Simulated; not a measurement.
## LaPd3: single-point calculation (part 2 of 2)

The same run, continued: LaPd3 (Pm-3m, 4 atoms in the cell); DFT PBE, spin-orbit coupling, plane waves, PAW; cutoff 420 eV, 4×4×4 k-mesh, Gaussian smearing of 0.05 eV. It belongs to a series of runs on one base structure; here: spin-orbit coupling: topological invariants.

Geometry of the input (Å; fractional positions):
```
4.2280  0.0000  0.0000
0.0000  4.2280  0.0000
0.0000  0.0000  4.2280
La 0.0000  0.0000  0.0000
Pd 0.0000  0.5000  0.5000
Pd 0.5000  0.5000  0.0000
Pd 0.5000  0.0000  0.5000
```

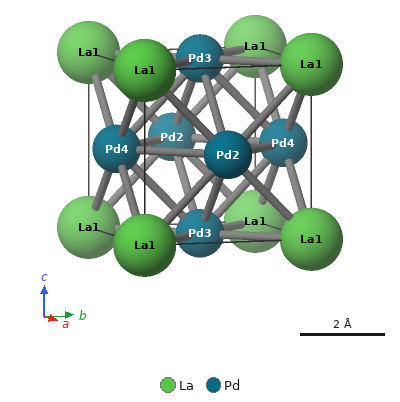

Fig. 1: The input geometry (ball-and-stick view of the cell of the calculation, seen slightly off an axis; atoms are numbered from 1 in the order of the input).

### Output, continued
```
  k-point 0: bands = ["-67.0896", "-67.0896", "-67.0724", "-67.0724", "-67.0724", "-67.0724", "-35.9441", "-35.9441", "-35.9441", "-35.9441", "-35.8879", "-35.8879", "-31.5269", "-31.5269", "-31.5269", "-31.5269", "-31.5028", "-31.5028", "-31.4645", "-31.4645", "-31.3619", "-31.3619", "-31.3619", "-31.3619", "-14.8066", "-14.8066", "-0.2790", "-0.2790", "2.1130", "2.1130", "2.1130", "2.1130", "11.4042", "11.4042", "12.1506", "12.1506", "12.1506", "12.1506", "12.6498", "12.6498", "12.7199", "12.7199", "12.7199", "12.7199", "12.9088", "12.9088", "14.3707", "14.3707", "14.3707", "14.3707", "14.6392", "14.6392", "15.6389", "15.6389", "15.6389", "15.6389", "16.0220", "16.0220", "16.3382", "16.3382", "16.5036", "16.5036", "16.5036", "16.5036", "19.4120", "19.4120", "19.4120", "19.4120", "19.4986", "19.4986", "19.7060", "19.7060", "19.7794", "19.7794", "19.7794", "19.7794", "20.0720", "20.0720", "20.0927", "20.0927", "20.0927", "20.0927", "21.6588", "21.6588", "21.6588", "21.6588", "21.6743", "21.6743", "23.1417", "23.1417", "23.1417", "23.1417", "23.2471", "23.2471", "27.2998", "27.2998", "27.2998", "27.2998"]
  k-point 1: bands = ["-67.0874", "-67.0874", "-67.0746", "-67.0746", "-67.0724", "-67.0724", "-35.9441", "-35.9441", "-35.9370", "-35.9370", "-35.8952", "-35.8952", "-31.5250", "-31.5250", "-31.5219", "-31.5219", "-31.5050", "-31.5050", "-31.4524", "-31.4524", "-31.3772", "-31.3772", "-31.3651", "-31.3651", "-14.7916", "-14.7916", "-0.3507", "-0.3507", "1.9221", "1.9221", "2.0864", "2.0864", "12.1113", "12.1113", "12.5726", "12.5726", "12.6723", "12.6723", "12.9038", "12.9038", "13.1096", "13.1096", "13.1329", "13.1329", "13.2715", "13.2715", "14.1666", "14.1666", "14.5644", "14.5644", "14.7814", "14.7814", "15.3947", "15.3947", "15.5095", "15.5095", "15.5974", "15.5974", "15.7109", "15.7109", "15.7724", "15.7724", "16.4593", "16.4593", "17.5961", "17.5961", "19.3642", "19.3642", "19.3650", "19.3650", "19.6200", "19.6200", "19.7919", "19.7919", "19.9242", "19.9242", "19.9381", "19.9381", "20.1443", "20.1443", "20.1488", "20.1488", "20.6969", "20.6969", "20.7283", "20.7283", "21.8807", "21.8807", "22.9994", "22.9994", "24.1679", "24.1679", "24.3248", "24.3248", "25.3470", "25.3470", "28.0995", "28.0995"]
  k-point 2: bands = ["-67.0839", "-67.0839", "-67.0781", "-67.0781", "-67.0724", "-67.0724", "-35.9441", "-35.9441", "-35.9254", "-35.9254", "-35.9070", "-35.9070", "-31.5234", "-31.5234", "-31.5122", "-31.5122", "-31.5118", "-31.5118", "-31.4285", "-31.4285", "-31.4039", "-31.4039", "-31.3685", "-31.3685", "-14.7764", "-14.7764", "-0.4261", "-0.4261", "1.7536", "1.7536", "2.0602", "2.0602", "13.0972", "13.0972", "13.2024", "13.2024", "13.2906", "13.2906", "13.4652", "13.4652", "13.4719", "13.4719", "13.7411", "13.7411", "14.1341", "14.1341", "14.1483", "14.1483", "14.2574", "14.2574", "14.2984", "14.2984", "14.8874", "14.8874", "15.0076", "15.0076", "15.1123", "15.1123", "15.4179", "15.4179", "15.6263", "15.6263", "15.7348", "15.7348", "16.4638", "16.4638", "18.8249", "18.8249", "18.8442", "18.8442", "19.3910", "19.3910", "19.8402", "19.8402", "19.9141", "19.9141", "20.0504", "20.0504", "20.1348", "20.1348", "20.2020", "20.2020", "20.3453", "20.3453", "20.3573", "20.3573", "21.7989", "21.7989", "22.8322", "22.8322", "24.5729", "24.5729", "25.9604", "25.9604", "26.4305", "26.4305", "27.0299", "27.0299"]
  k-point 9: bands = ["-67.0781", "-67.0781", "-67.0781", "-67.0781", "-67.0781", "-67.0781", "-35.9276", "-35.9276", "-35.9276", "-35.9276", "-35.9236", "-35.9236", "-31.5675", "-31.5675", "-31.4919", "-31.4919", "-31.4919", "-31.4919", "-31.4565", "-31.4565", "-31.3709", "-31.3709", "-31.3709", "-31.3709", "-14.7549", "-14.7549", "-0.4534", "-0.4534", "1.8396", "1.8396", "1.8396", "1.8396", "12.3299", "12.3299", "12.4020", "12.4020", "12.4020", "12.4020", "13.1946", "13.1946", "13.9232", "13.9232", "13.9232", "13.9232", "14.2045", "14.2045", "14.5568", "14.5568", "14.5568", "14.5568", "14.7155", "14.7155", "14.7681", "14.7681", "14.7681", "14.7681", "16.0904", "16.0904", "16.2162", "16.2162", "16.2162", "16.2162", "17.1698", "17.1698", "18.8504", "18.8504", "19.0904", "19.0904", "19.0904", "19.0904", "19.2786", "19.2786", "19.4269", "19.4269", "19.4269", "19.4269", "19.9643", "19.9643", "20.0569", "20.0569", "20.0569", "20.0569", "20.5239", "20.5239", "20.5455", "20.5455", "20.6837", "20.6837", "20.6837", "20.6837", "23.0028", "23.0028", "23.0028", "23.0028", "27.6004", "27.6004", "27.6004", "27.6004"]
--- Löwdin populations: 4 sites ---
  site symbol       q [e]
     0     La     12.2518
     1     Pd     17.3489
     2     Pd     17.3489
     3     Pd     17.3489
  spilling = 0.010794 (of n_electrons = 65.000000)
--- Occupation matrices: 1 shell (Löwdin-built; ε = 2.00e-2, provisional) ---
  La0 f_4F: site group Oh (m-3m)
  La0 f_4F spinor Tr n = 0.3012  λ = 0.017 0.017 0.017 0.017 0.017 0.017 0.024 0.024 0.025 0.025 0.025 0.025 0.027 0.027  [14× z3 0.14 (T1u 0.43) G3/2u(0.57)]
  Tr n, λ and their labels are of the run-group-symmetrised matrices; stabiliser: 96 of 96 elements of G0×{1,Θ} (closed), max defect 1.4e-16 at τ = 4.2e-3
--- Topological invariants of the lowest 65 bands, as many as the electrons (of this functional, at the state reached) ---
  no Z2 indices: the filled and the empty bands touch
  bands 65 and 66 are not found separated in these cells of the mesh, within one of each symmetry-equivalent set of those that the search began with, neighbours on one line: 4
    smallest gap kept 0 eV, known to 1.9e-4 eV, at k = (0.2500, 0.2500, 0.2500) in reciprocal vectors, cells: 4
  smallest direct gap kept (no minimum is searched for): 0 eV, known to 1.9e-4 eV, at k = (0.0000, 0.0000, 0.0000) in reciprocal vectors
  plane       ν
  k1 = 0      –   in a cell that reaches it, or an image of one, bands 65 and 66 touch: smallest gap kept 0 eV, known to 1.9e-4 eV, at k = (0.0000, 0.0000, 0.0000) in reciprocal vectors
  k1 = 1/2    –   in a cell that reaches it, or an image of one, bands 65 and 66 touch: smallest gap kept 0 eV, known to 1.9e-4 eV, at k = (0.0000, 0.0000, 0.2500) in reciprocal vectors
  k2 = 0      –   in a cell that reaches it, or an image of one, bands 65 and 66 touch: smallest gap kept 0 eV, known to 1.9e-4 eV, at k = (0.0000, 0.0000, 0.0000) in reciprocal vectors
  k2 = 1/2    –   in a cell that reaches it, or an image of one, bands 65 and 66 touch: smallest gap kept 0 eV, known to 1.9e-4 eV, at k = (0.0000, 0.0000, 0.2500) in reciprocal vectors
  k3 = 0      –   in a cell that reaches it, or an image of one, bands 65 and 66 touch: smallest gap kept 0 eV, known to 1.9e-4 eV, at k = (0.0000, 0.0000, 0.0000) in reciprocal vectors
  k3 = 1/2    –   in a cell that reaches it, or an image of one, bands 65 and 66 touch: smallest gap kept 0 eV, known to 1.9e-4 eV, at k = (0.0000, 0.0000, 0.2500) in reciprocal vectors
```

### File populations.tsv
```
# site	symbol	l	j	q
# orbitals = lowdin
# n_electrons = 65.000000
# spilling = 0.010794
# projection_atom_La: [Kr 4d10] 4f0 5s2 5p6 5d1 6s2
0	La	0_5S	0.5	1.973681
0	La	0_6S	0.5	1.305960
0	La	1_5P	0.5	1.992970
0	La	1_5P	1.5	3.977985
0	La	2_5D	1.5	1.085363
0	La	2_5D	2.5	1.614569
0	La	3_4F	2.5	0.138449
0	La	3_4F	3.5	0.162777
1	Pd	0_4S	0.5	1.988810
1	Pd	1_4P	0.5	1.995989
1	Pd	1_4P	1.5	3.990857
1	Pd	2_4D	1.5	3.782678
1	Pd	2_4D	2.5	5.590537
2	Pd	0_4S	0.5	1.988810
2	Pd	1_4P	0.5	1.995989
2	Pd	1_4P	1.5	3.990857
2	Pd	2_4D	1.5	3.782678
2	Pd	2_4D	2.5	5.590537
3	Pd	0_4S	0.5	1.988810
3	Pd	1_4P	0.5	1.995989
3	Pd	1_4P	1.5	3.990857
3	Pd	2_4D	1.5	3.782678
3	Pd	2_4D	2.5	5.590537
```

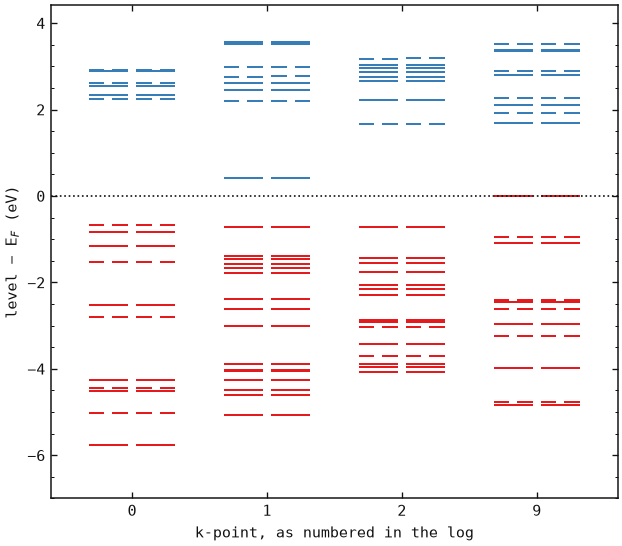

Fig. 2: Kohn–Sham levels near the Fermi level (dotted) at the few k-points that the log prints; levels within 0.02 eV of each other stand side by side. The system is metallic on the full mesh.

### Key numbers

- outcome: converged
- space group (tolerance 0.01 Å): Pm-3m (221)
- electrons treated: 65
- free energy: −27183.3040 eV
- Fermi energy: 17.170 eV
- gap on the k-point mesh: none (metallic)
- net moment of the cell: 0.00 μB
- integrated absolute moment: 0.00 μB
- pressure: 0.74 GPa
- largest force (length of the vector): under 0.001 eV/Å
- hardware: 8 threads of AMD EPYC (Zen 5), 32 GiB of memory available, shared host
- wall time: 2.7 s (CPU time 12 s)
- peak memory: 1.1 GiB
